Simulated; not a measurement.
# Two runs on ZnO

System: ZnO (8 atoms in the cell).
Method of run 1: DFT, PBE, plane waves, PAW, no spin polarisation.

The structure was made by a generator, so it may or may not be a known phase. Text and figures count atoms from 1; the logs count them from 0 in places.

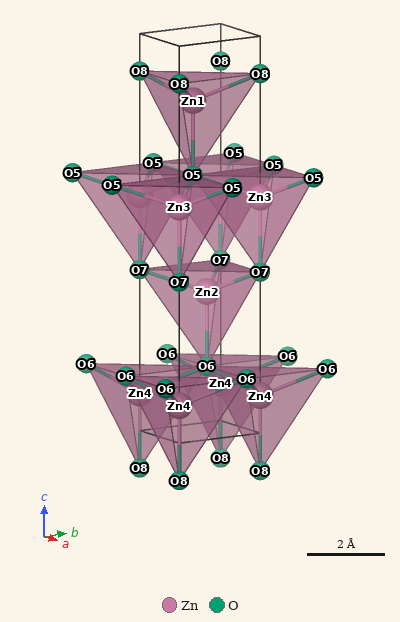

**Figure 1.** The starting structure (polyhedral view of the cell of the calculation, seen slightly off an axis; polyhedra are completed across the faces of the cell; atoms are numbered from 1 in the order of the input). An atom can appear more than once, as a periodic image.

**Input, run 1**
```yaml
crystal:
  lattice:
    - [3.2050218974, 2.83e-08, 0.0]
    - [-1.6025109732, 2.7756303687, 0.0]
    - [0.0, 0.0, 10.4129964173]
  atoms:
    - { symbol: Zn, position: [0.6666666667, 0.3333333333, 0.844101] }
    - { symbol: Zn, position: [0.3333333333, 0.6666666667, 0.344101] }
    - { symbol: Zn, position: [0.0, 0.0, 0.594308] }
    - { symbol: Zn, position: [0.0, 0.0, 0.094308] }
    - { symbol: O, position: [0.6666666667, 0.3333333333, 0.655916] }
    - { symbol: O, position: [0.3333333333, 0.6666666667, 0.155916] }
    - { symbol: O, position: [0.0, 0.0, 0.405675] }
    - { symbol: O, position: [0.0, 0.0, 0.905675] }
basis:
  ecutwfc: 420
kpoints:
  mp_grid: { grid: [12, 12, 4] }
hamiltonian:
  xc: pbe
scf:
  occupations: { method: gaussian, width: 0.02 }
  mixing: { algorithm: anderson, beta: 0.9 }
output:
  forces: true
  eigenvalues: true
  stress: true
relax:
  adjacent_minimum: "off"
  f_tol: 0.001
  max_steps: 30
  cell: { stress_tol: 0.1, fix: [volume] }
  max_displacement: 0.3
```

Launched with:
```bash
dft run input.yaml --threads 4 --pin off --max-ram 8192MiB --backend cpu --events-out ev --progress --plain --runs-dir out
```

Hardware: 4 threads of AMD EPYC (Zen 5), 16 GiB of memory available, shared host.

**Output, shortened to warnings, some set-up lines, iterations and results (run 1)**
```
Basis set: ecut = 420 eV, 1811 PW (Γ), exchange–correlation on 48×48×144 points (8 copies of the dense FFT grid, shifted against one another)
Symmetry: 12 space group operations
k-points: 57 of 576 (time reversal used)
Initial density: superposition of atomic densities (neutral atoms: chi_scale 0, normalization atom), corrected by the library's trained network
[...]
SCF iter   1: F=—  HF=-15547.193996 eV  |F-HF|=—  |Δ(HF+E_count)|=         —  Δρ=7.75e-4  dr2=2.88e-4  ethr=1.77e-3  ⟨swp⟩=6.6  Hψ=9578  notcnv=0  defer=1
SCF iter   2: F=—  HF=-15547.197496 eV  |F-HF|=—  |Δ(HF+E_count)|=   3.50e-3  Δρ=7.55e-4  dr2=3.05e-4  ethr=4.00e-7  ⟨swp⟩=2.9  Hψ=6496  notcnv=0  defer=200  κ⁻¹=1.0e0(r=1)
SCF iter   3: F=—  HF=-15547.197358 eV  |F-HF|=—  |Δ(HF+E_count)|=   1.38e-4  Δρ=2.14e-4  dr2=4.15e-5  ethr=4.00e-7  ⟨swp⟩=2.0  Hψ=4173  notcnv=0  defer=200  κ⁻¹=2.0e-1(r=2)
SCF iter   4: F=—  HF=-15547.197539 eV  |F-HF|=—  |Δ(HF+E_count)|=   1.82e-4  Δρ=1.45e-4  dr2=1.35e-5  ethr=5.76e-8  ⟨swp⟩=2.2  Hψ=4237  notcnv=0  defer=200  κ⁻¹=5.8e-2(r=3)
SCF iter   5: F=—  HF=-15547.197538 eV  |F-HF|=—  |Δ(HF+E_count)|=   7.82e-7  Δρ=1.10e-4  dr2=5.98e-6  ethr=1.88e-8  ⟨swp⟩=2.0  Hψ=4126  notcnv=0  defer=200  κ⁻¹=8.1e-3(r=4)
[... 23 lines ...]
SCF iter   4: F=—  HF=-15547.197566 eV  |F-HF|=—  |Δ(HF+E_count)|=   1.98e-9  Δρ=3.55e-6  dr2=3.47e-9  ethr=7.71e-12  ⟨swp⟩=2.1  Hψ=4285  notcnv=0  κ⁻¹=1.2e-2(r=3)
SCF iter   5: F=—  HF=-15547.197566 eV  |F-HF|=—  |Δ(HF+E_count)|=  4.51e-10  Δρ=2.92e-6  dr2=2.40e-9  ethr=4.81e-12  ⟨swp⟩=1.0  Hψ=2508  notcnv=0  κ⁻¹=3.4e-4(r=4)
SCF iter   6: F=-15547.197566 eV  HF=-15547.197566 eV  |F-HF|=2.18e-11  |Δ(HF+E_count)|=   1.25e-9  Δρ=4.54e-7  dr2=6.29e-11  ethr=1.00e-12  ⟨swp⟩=2.5  Hψ=10094  notcnv=0
SCF 4 converged in 6 iterations: F = -15547.197566 eV  dr2 = 6.29e-11
relax step   4: F+E_penalty+E_count = -15547.19756567 eV  Δ(F+E_penalty+E_count) = -1.664e-5 eV  max|allowed force component| = 3.214e-4 eV/Å  Δτ_max = 0.0000 Å  P = +9.149 …
basis re-selected at this cell: Δ(F+E_penalty+E_count) = -1.664e-5 eV, ΔP = -0.000 GPa vs the last step (what re-selecting the basis moved, of the pressure what is left beyond the Pulay correction that the steps carried, after the strain that the cell walked since its last selection, with what the …
SCF converged after 6 iterations
Stability not checked: this state was not tested for a lower state beside it, because the mixer in use, unlike msr1, does not test its closes by its own steps (another_mixer; see scf.mixing.algorithm and scf.lower_state_search)
Free energy (F): -15547.197566 eV
Harris-Foulkes:  -15547.197566 eV  (|F-HF|=2.18e-11)
Internal energy: -15547.197566 eV  (E = F + TS)
E sigma→0 (E₀):  -15547.197566 eV
Fermi energy:    8.031787 eV
--- Per-component energies (eV) ---
  E_band       = 153.954665
  E_kinetic    = 1226.874789
  E_local      = -7913.582619  (includes V_loc(G=0)·N_el)
  E_nonlocal   = 2670.744216
  E_hartree    = 3254.421594
  E_xc         = -841.296682
  E_vxc        = -581.606932  (∫ρ·V_xc dr)
  E_paw        = -7960.379759  (= ΣΔE_a)
  E_vpaw       = -1757.326291  (= ΣTr[D̂ρ^β])
  E_aug_tail   = 0.008560  (compensation charges beyond the density's cutoff)
  E_ewald      = -5983.987664
  E_smearing   = -0.000000  (= −TS)
  E_closure    = -0.000000  (closes the sum)
  Σ components = -15547.197566   (vs F -15547.197566, Δ=0.00e0)
--- Forces (eV/Å), atoms counted from 1 ---
  atom   1  Zn     0.00000000     0.00000000    -0.00026908
  atom   2  Zn    -0.00000000    -0.00000000    -0.00026908
  atom   3  Zn    -0.00000000    -0.00000000    -0.00028942
  atom   4  Zn     0.00000000     0.00000000    -0.00028942
  atom   5  O     -0.00000000    -0.00000000     0.00032256
  atom   6  O     -0.00000000     0.00000000     0.00032256
  atom   7  O     -0.00000000    -0.00000000     0.00024078
  atom   8  O      0.00000000     0.00000000     0.00024078
  max |Σ_I F_I| component: 9.68e-6 eV/Å
--- Stress (GPa, compression-positive) ---
        9.148410      -0.000000      -0.000000
        0.000000       9.148410       0.000000
        0.000000      -0.000000       9.149434
  P = ⅓ Tr σ = 9.1488 GPa (91.488 kbar)
--- Relaxed structure (3 steps of the walk, 3 accepted, 1 SCFs on fresh bases) ---
[...]
```

The input of run 2 differs as follows (lines with − go, lines with + come):
```diff
-  mixing: { algorithm: anderson, beta: 0.9 }
-  f_tol: 0.001
+  f_tol: 0.01
-  max_displacement: 0.3
```

How does run 2 compare with run 1?

Both reach the same energy, so the change doesn't alter the result. The SCF takes 19 iterations over all geometry steps against 25.

**Output, shortened to warnings, some set-up lines, iterations and results (run 2)**
```
Basis set: ecut = 420 eV, 1811 PW (Γ), exchange–correlation on 48×48×144 points (8 copies of the dense FFT grid, shifted against one another)
Symmetry: 12 space group operations
k-points: 57 of 576 (time reversal used)
Initial density: superposition of atomic densities (neutral atoms: chi_scale 0, normalization atom), corrected by the library's trained network
[...]
SCF iter   1: F=—  HF=-15547.193996 eV  |F-HF|=—  |Δ(HF+E_count)|=         —  Δρ=7.75e-4  dr2=2.88e-4  ethr=1.77e-3  ⟨swp⟩=6.6  Hψ=9578  notcnv=0  defer=1
SCF iter   2: F=—  HF=-15547.197159 eV  |F-HF|=—  |Δ(HF+E_count)|=   3.16e-3  Δρ=5.02e-4  dr2=1.26e-4  ethr=4.00e-7  ⟨swp⟩=2.9  Hψ=6272  notcnv=0  defer=98
SCF iter   3: F=—  HF=-15547.197269 eV  |F-HF|=—  |Δ(HF+E_count)|=   1.10e-4  Δρ=2.84e-4  dr2=5.46e-5  ethr=1.75e-7  ⟨swp⟩=2.0  Hψ=3862  notcnv=0  defer=98
SCF iter   4: F=—  HF=-15547.197537 eV  |F-HF|=—  |Δ(HF+E_count)|=   2.68e-4  Δρ=1.75e-4  dr2=2.16e-5  ethr=7.58e-8  ⟨swp⟩=2.0  Hψ=4354  notcnv=0  defer=98
SCF iter   5: F=—  HF=-15547.197533 eV  |F-HF|=—  |Δ(HF+E_count)|=   4.33e-6  Δρ=6.08e-5  dr2=2.44e-6  ethr=3.00e-8  ⟨swp⟩=2.0  Hψ=4066  notcnv=0  defer=98
[... 15 lines ...]
SCF iter   4: F=—  HF=-15547.197561 eV  |F-HF|=—  |Δ(HF+E_count)|=  9.55e-10  Δρ=1.84e-6  dr2=2.18e-9  ethr=8.25e-12  ⟨swp⟩=1.0  Hψ=2508  notcnv=0
SCF iter   5: F=—  HF=-15547.197561 eV  |F-HF|=—  |Δ(HF+E_count)|=  7.46e-11  Δρ=7.98e-7  dr2=5.03e-10  ethr=3.03e-12  ⟨swp⟩=2.0  Hψ=4339  notcnv=0
SCF iter   6: F=-15547.197561 eV  HF=-15547.197561 eV  |F-HF|=6.73e-11  |Δ(HF+E_count)|=  2.33e-10  Δρ=8.87e-7  dr2=2.18e-10  ethr=1.00e-12  ⟨swp⟩=4.1  Hψ=8696  notcnv=0
SCF 3 converged in 6 iterations: F = -15547.197561 eV  dr2 = 2.18e-10
relax step   3: F+E_penalty+E_count = -15547.19756117 eV  Δ(F+E_penalty+E_count) = -1.664e-5 eV  max|allowed force component| = 7.023e-3 eV/Å  Δτ_max = 0.0000 Å  P = +9.149 …
basis re-selected at this cell: Δ(F+E_penalty+E_count) = -1.664e-5 eV, ΔP = +0.000 GPa vs the last step (what re-selecting the basis moved, of the pressure what is left beyond the Pulay correction that the steps carried, after the strain that the cell walked since its last selection, with what the …
SCF converged after 6 iterations
Free energy (F): -15547.197561 eV
Harris-Foulkes:  -15547.197561 eV  (|F-HF|=6.73e-11)
Internal energy: -15547.197561 eV  (E = F + TS)
E sigma→0 (E₀):  -15547.197561 eV
Fermi energy:    8.031823 eV
--- Per-component energies (eV) ---
  E_band       = 153.955619
  E_kinetic    = 1226.875022
  E_local      = -7913.590685  (includes V_loc(G=0)·N_el)
  E_nonlocal   = 2670.744501
  E_hartree    = 3254.425679
  E_xc         = -841.296746
  E_vxc        = -581.607018  (∫ρ·V_xc dr)
  E_paw        = -7960.380076  (= ΣΔE_a)
  E_vpaw       = -1757.326810  (= ΣTr[D̂ρ^β])
  E_aug_tail   = 0.008560  (compensation charges beyond the density's cutoff)
  E_ewald      = -5983.983817
  E_smearing   = -0.000000  (= −TS)
  E_closure    = -0.000000  (closes the sum)
  Σ components = -15547.197561   (vs F -15547.197561, Δ=0.00e0)
--- Forces (eV/Å), atoms counted from 1 ---
  atom   1  Zn    -0.00000000    -0.00000000     0.00525406
  atom   2  Zn     0.00000000     0.00000000     0.00525406
  atom   3  Zn     0.00000000     0.00000000    -0.00702694
  atom   4  Zn    -0.00000000    -0.00000000    -0.00702694
  atom   5  O      0.00000000     0.00000000    -0.00130189
  atom   6  O     -0.00000000    -0.00000000    -0.00130189
  atom   7  O      0.00000000     0.00000000     0.00306063
  atom   8  O     -0.00000000    -0.00000000     0.00306063
  max |Σ_I F_I| component: 2.83e-5 eV/Å
--- Stress (GPa, compression-positive) ---
        9.154568       0.000000       0.000000
        0.000000       9.154568      -0.000000
        0.000000      -0.000000       9.138514
  P = ⅓ Tr σ = 9.1492 GPa (91.492 kbar)
--- Relaxed structure (2 steps of the walk, 2 accepted, 1 SCFs on fresh bases) ---
  F+E_penalty+E_count = -15547.19756117 eV   max|allowed force component| = 7.023e-3 eV/Å   (the final SCF, on the basis selected at the relaxed cell)
  cell:  # Å, volume = 92.6336 Å³
    - [3.2051103329480037, 2.8295862469756333e-8, -2.415793036076606e-35]
    - [-1.6025551909789373, 2.77570695611704, 7.156287399950453e-36]
[...]
```

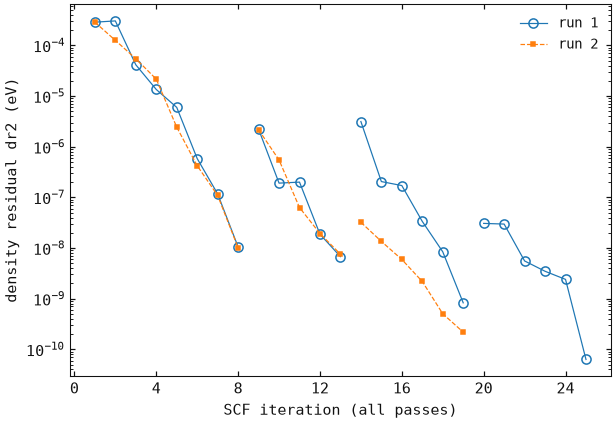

**Figure 2.** Convergence of the two runs: density residual dr2 against the SCF iteration. A break in a curve parts two SCF passes. Run 1 takes 25 iterations in all, and run 2 takes 19.

**The two runs side by side**

```tsv
quantity	run 1	run 2
outcome	converged	converged
free energy per atom (eV)	−1943.3997	−1943.3997
gap on the mesh (eV)	0.77	0.77
pressure (GPa)	9.15	9.15
largest force (eV/Å)	0.000	0.007
SCF iterations	25	19
irreducible k-points	57	57
wall time (shared host)	8.1 s	6.1 s
```

For both runs: The cell is under a pressure of 9.1 GPa at this level, so it is not at its volume of zero pressure.
